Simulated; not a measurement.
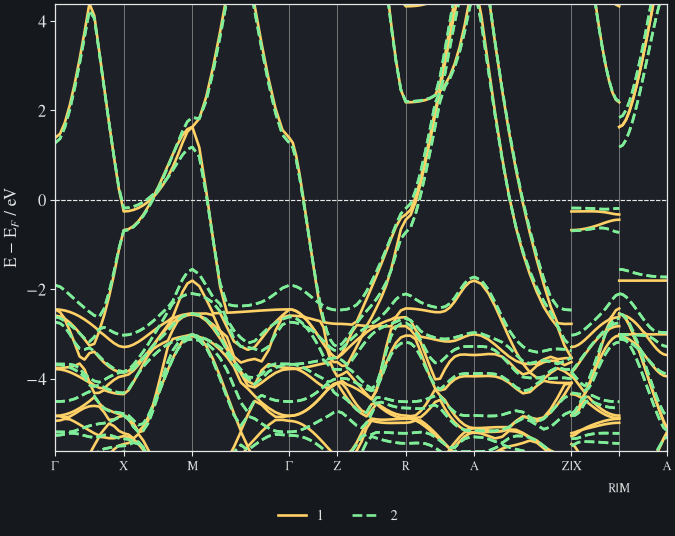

Band structures of AuAg, space group P4/mmm (No. 123), 2 atoms in the cell (a = 2.918 Å, c = 4.190 Å (tetragonal axes)), by two methods on the same cell. Each is counted from its own Fermi level.

**Which curve is which? The methods: r2SCAN+SOC, r2SCAN.**

1 is r2SCAN; 2 is r2SCAN+SOC. r2SCAN gives a metal and r2SCAN+SOC gives a metal. Spin-orbit coupling splits levels that are degenerate without it.

Settings. r2SCAN: built-in PAW, no spin polarisation, no spin-orbit coupling, 9×9×6 k mesh, 500 eV cutoff, Fermi-Dirac smearing of 0.05 eV. r2SCAN+SOC: built-in PAW, spin-orbit coupling, no magnetisation, 9×9×6 k mesh, 500 eV cutoff, Fermi-Dirac smearing of 0.05 eV.

Bands are joined in order of energy. The cell is at −3 GPa in r2SCAN and −4 GPa in r2SCAN+SOC. The PAW data sets were made with another functional. The cell was built by a generator and needn't be a form met in nature.

Wall time of the runs with 2 atoms in the input: r2SCAN band structure, 7.5 s; r2SCAN band structure with spin-orbit coupling, 39 s. They ran on 2 threads of Intel Xeon Platinum 8259CL (Skylake/Cascade Lake). This isn't a like-for-like benchmark. The hosts were shared with other jobs. The program was a development build.
